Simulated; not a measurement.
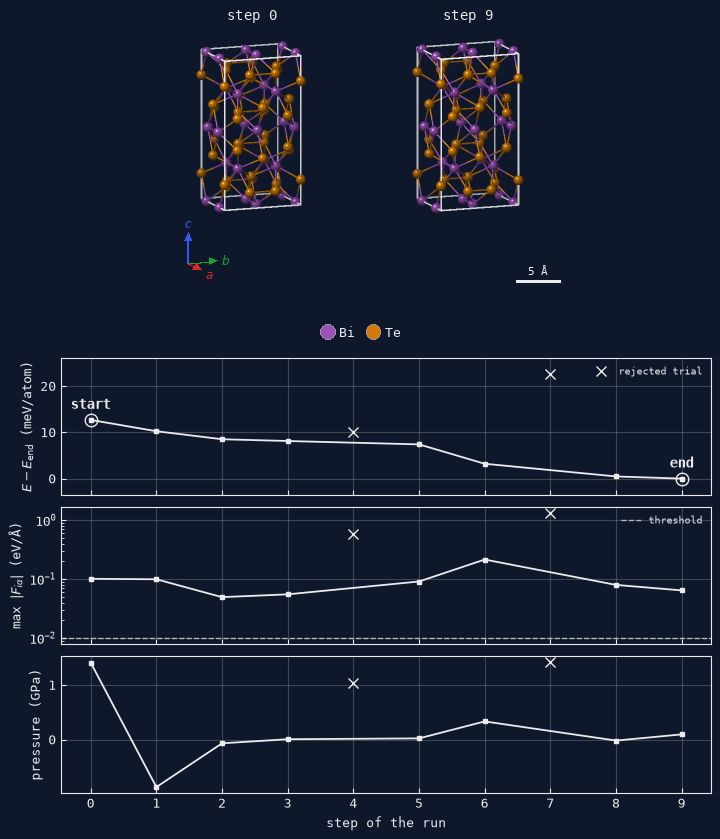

First and last geometry of a relaxation of a crystal of Bi$_{2}$Te$_{3}$ (built on the K2P3-69 type type), with the history of the run. A ball-and-stick model of the conventional cell (4 times the calculation's cell), seen slightly off an axis. Lengths and directions refer to the drawn axes.

Level of theory: DFT, r2SCAN+rVV10, plane waves, PAW. (plane-wave cutoff 500 eV; k-point mesh 4 × 4 × 4; occupations fermi dirac; smearing width 0.03 eV; no spin polarisation; cell and atoms relaxed; force threshold 0.01 eV/Å; at most 120 steps)

### Read the history and describe the run.

The run was cut off at its time limit before the relaxation converged, so the last structure is only a point on the way. The energy falls by 12.7 meV per atom in 7 accepted moves (9 points after the start). Largest force component: 0.1 eV/Å at the start, 0.064 eV/Å at the end. The pressure goes from 1.41 to 0.10 GPa. The line search rejected the trial steps at points 4, 7 of the run, counted from 0. The largest moves relative to the cell, 0.23 Å, are those of Te atoms. Largest moves by element: Te 0.23 Å, Bi 0.12 Å. The volume changes by +5.1 %, with a 7.526 → 7.670 Å (+1.9 %), b 9.316 → 9.464 Å (+1.6 %), c 17.388 → 17.647 Å (+1.5 %). Among the contacts that change: Te–Te 3.141 → 2.859 Å, Bi–Bi 3.299 → 3.131 Å, Bi–Te 3.213 → 3.359 Å, Bi–Te 3.303 → 3.404 Å. Bond angles that change, for instance: Bi–Te–Bi 160.8° → 167.9°, Bi–Te–Te 60.7° → 64.8°, Bi–Te–Te 103.6° → 107.0°. The space group stays Fmmm (No. 69). Cost: 7.6 min on 4 threads of Arm Neoverse V1, on a shared host, peak memory 2.6 GiB.

| step | E − E(0), meV/atom | largest force component, eV/Å | pressure, GPa | volume, Å³/atom | note |
| --- | --- | --- | --- | --- | --- |
| 0 | 0.00 | 0.1012 | 1.41 | 30.481 |  |
| 1 | -2.44 | 0.0994 | -0.87 | 31.797 |  |
| 2 | -4.17 | 0.0495 | -0.07 | 31.345 |  |
| 3 | -4.56 | 0.0552 | 0.01 | 31.363 |  |
| 4 | -2.69 | 0.5856 | 1.04 | 31.686 | rejected |
| 5 | -5.29 | 0.0911 | 0.02 | 31.432 |  |
| 6 | -9.47 | 0.2150 | 0.33 | 31.633 |  |
| 7 | 9.84 | 1.3237 | 1.42 | 32.113 | rejected |
| 8 | -12.21 | 0.0798 | -0.02 | 32.064 |  |
| 9 | -12.69 | 0.0644 | 0.10 | 32.023 |  |
